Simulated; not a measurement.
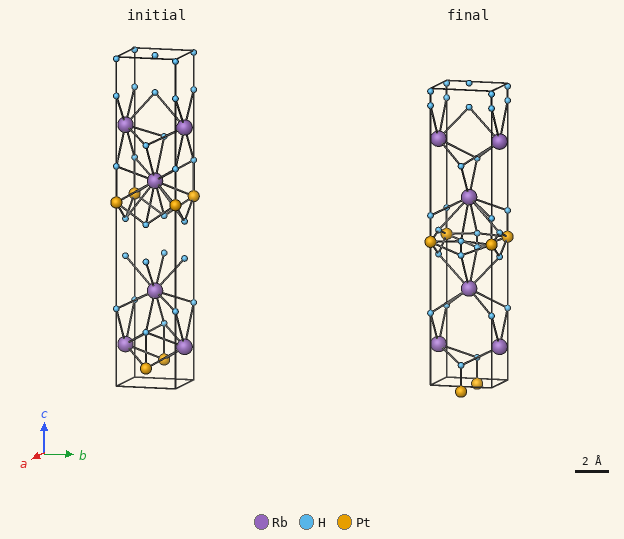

The structure of crystalline Rb2H6Pt (built on the Ce2Ge6Pd-38 type type) before (left) and after (right) a relaxation, at one scale.

Style: ball-and-stick. Shown: the conventional cell (2 times the calculation's cell), slightly off an axis. Lengths and directions refer to the drawn axes.

These are results of DFT, PBEsol, plane waves, PAW, not measurements.

Input file:
```yaml
crystal:
  lattice:
    - [3.88054624, 0.0, 0.0]
    - [0.0, 1.92321134, 10.36459472]
    - [0.0, -1.92321134, 10.36459472]
  atoms:
    - { symbol: Rb, position: [0.5, 0.2198655, 0.2198655] }
    - { symbol: Rb, position: [0.5, 0.885991, 0.885991] }
    - { symbol: H, position: [0.5, 0.50504, 0.50504] }
    - { symbol: H, position: [0.5, 0.617569, 0.617569] }
    - { symbol: H, position: [0.0, 0.0058915, 0.0058915] }
    - { symbol: H, position: [0.0, 0.1187795, 0.1187795] }
    - { symbol: H, position: [0.0, 0.3324215, 0.3324215] }
    - { symbol: H, position: [0.0, 0.765142, 0.765142] }
    - { symbol: Pt, position: [0.0, 0.4423, 0.4423] }
kpoints:
  mp_grid: { grid: [6, 6, 6] }
hamiltonian:
  xc: pbesol
scf:
  occupations: { method: fermi_dirac, width: 0.03 }
relax:
  f_tol: 0.01
  cell: {}
  max_steps: 120
```

Launched with:
```bash
dft run input.yaml --threads 4 --pin off --max-ram 4608MiB --backend cpu --events-out ev --progress --plain --runs-dir out
```

### What changed between the two?

The atom that moves furthest relative to the cell is H7 (1.80 Å along −c). By element the largest moves are H 1.80 Å, Pt 1.40 Å, Rb 0.69 Å. The volume changes by −18.1 %, with a 3.881 → 3.418 Å (−11.9 %), b 3.846 → 3.972 Å (+3.3 %), c 20.729 → 18.677 Å (−9.9 %). Near-neighbour distances that change, for instance: H4–Pt9 4.119 → 1.989 Å, H6–Pt9 4.133 → 2.127 Å, Rb1–H7 3.035 → 4.896 Å, H5–H6 2.340 → 0.898 Å. New bonds form, among them: H4–Pt9 (4.12 → 1.99 Å). Bonds break, among them: Rb1–H7 (3.03 → 4.90 Å). Bond angles that change, for instance: H3–Rb2–H7 134.3° → 102.4°, Rb1–H8–Rb1 142.1° → 124.1°, Rb1–H8–Rb1 84.4° → 70.4°. The space group stays Amm2 (No. 38). Over 26 accepted moves (29 points after the start) the energy falls by 929 meV per atom. The largest force component goes from 2.3 to 0.0051 eV/Å. Pressure: −4.85 GPa at the start and −0.02 GPa at the end. The line search rejected the trial steps at points 13, 17 of the run, counted from 0. At 1 point the geometry stayed and the basis and grid were re-selected for the new cell (energy shift of 0.9 meV per atom at most each time).

The PBEsol relaxation behind this (9 atoms in its input) took 3 min on 4 threads of Arm Neoverse V1, with a peak memory of 0.54 GiB. The host was shared, so the time is rough. The program was a development build.
